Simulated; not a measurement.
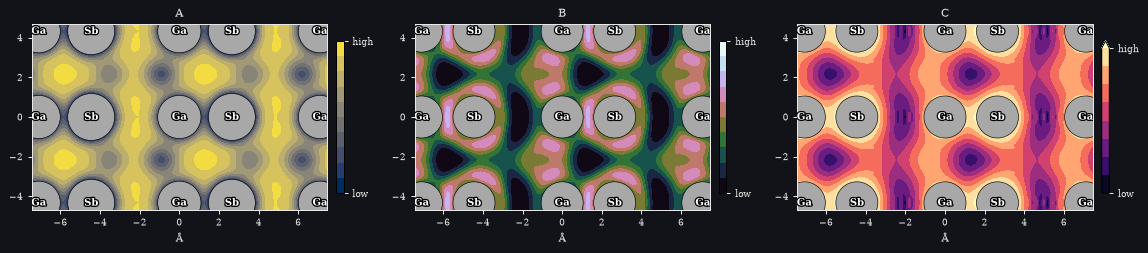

GaSb: 3 fields on the (11̄0) plane of the conventional cell, with unlabelled colour scales. Grey discs cover the atomic cores.

Space group P6₃mc; started from the 4H polytype prototype, which need not be the ambient phase.

Computed with DFT, r2SCAN, plane waves, PAW.

> Which field does each panel show? The fields are: electron localisation function, electrostatic potential energy of an electron and valence pseudo-density.

Panel A: electrostatic potential energy of an electron (low next to the atoms, rising into the space between them). Panel B: electron localisation function. Panel C: valence pseudo-density. From the grid: Ga–Sb (2.65 Å): ρ is about 0.43 e/Å³ halfway, with its minimum of 0.37 e/Å³ about 1.2 Å from Ga; the ELF peaks at about 0.75 between the atoms.

The r2SCAN relaxation behind this (8 atoms in its input) took 63 s (wall time) on 2 threads of AMD EPYC 7R13 (Zen 3), with a peak memory of 1.4 GiB. The host was shared, so the time is rough. The program was a development build.
